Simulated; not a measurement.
**WS2: density, localisation and related maps**

The calculation's input:

```
crystal:
  lattice:
    - [0.0, 2.9311595479, 2.9311595479]
    - [2.9311595479, 0.0, 2.9311595479]
    - [2.9311595479, 2.9311595479, 0.0]
  atoms:
    - { symbol: W, position: [0.0, 0.0, 0.0] }
    - { symbol: S, position: [0.25, 0.25, 0.25] }
    - { symbol: S, position: [0.75, 0.75, 0.75] }
kpoints:
  mp_grid: { grid: [4, 4, 4] }
hamiltonian:
  xc: hse06
scf:
  occupations: { method: fermi_dirac, width: 0.02 }
  n_extra_bands: 4
output:
  forces: true
  stress: true
  eigenvalues: true
  write_density: true
  write_potential: true
  elf: true
  volumetric_format: npy
```

Run with:

```sh
dft run input.yaml --threads 4 --pin off --max-ram 3686MiB --backend cpu --events-out ev --progress --plain --runs-dir out
```

Below, planes, directions and counts refer to the conventional cell (a = 5.86 Å, b = 5.86 Å, c = 5.86 Å, α = 90.00°, β = 90.00°, γ = 90.00°).

Space group Fm-3m; started from the fluorite prototype, which need not be the ambient phase; computed pressure about −4 GPa in this cell.

All numbers below come from DFT, HSE06, plane waves, PAW.

The density is the valence pseudo-density of a PAW calculation; it isn't the true density close to the nuclei.

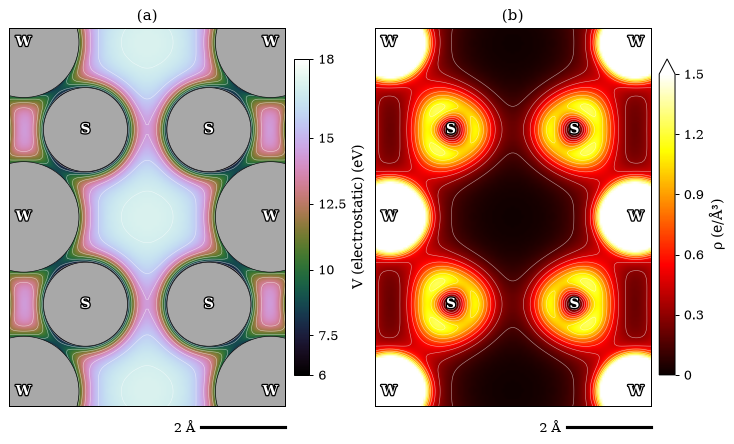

Figure 1. (a) electrostatic potential energy of an electron; (b) valence charge density (pseudo) on the (101) plane of the conventional cell. Grey discs cover the atomic cores in the potential map.

Question: What do the fields say about this system?

Answer: The section cuts through W and S sites. W–S (2.54 Å): the density is about 0.5 e/Å³ at the midpoint. Between the atoms the lowest density in this plane is 0.02 e/Å³. Outside the cores the potential energy rises away from the atoms and is highest about 2.5 Å from the nearest atoms; its zero is arbitrary.

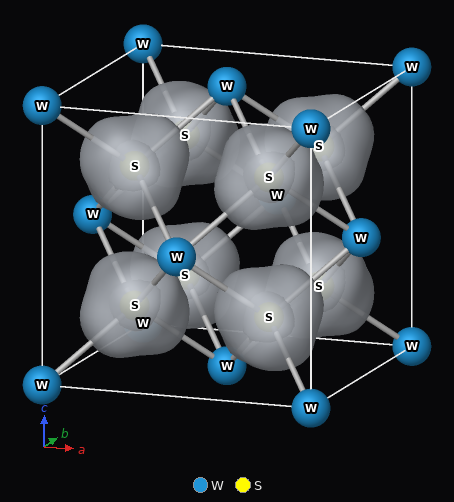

Figure 2. Isosurface of the electron localisation function at 0.65 (grey), seen slightly off an axis. Core shells and regions of very low density are left out. Sticks mark near contacts.

Question: What do the ELF domains correspond to?

Answer: The ELF exceeds this value in eight regions wrapped around S (the valence shell of each), counted in one cell of 12 atoms. Any copies at cell faces, edges or corners count once. Profiles from the grid: W–S (2.54 Å): the ELF peaks at about 0.90 in the valence shell of S, 0.8 Å from its nucleus, and is about 0.50 at the midpoint.

Timing: the HSE06 single point behind this (3 atoms in its input) took 10 s of wall time on 4 threads of Arm Neoverse N1, with a peak memory of 0.66 GiB. The host was shared, so the time is rough. The program was a development build.
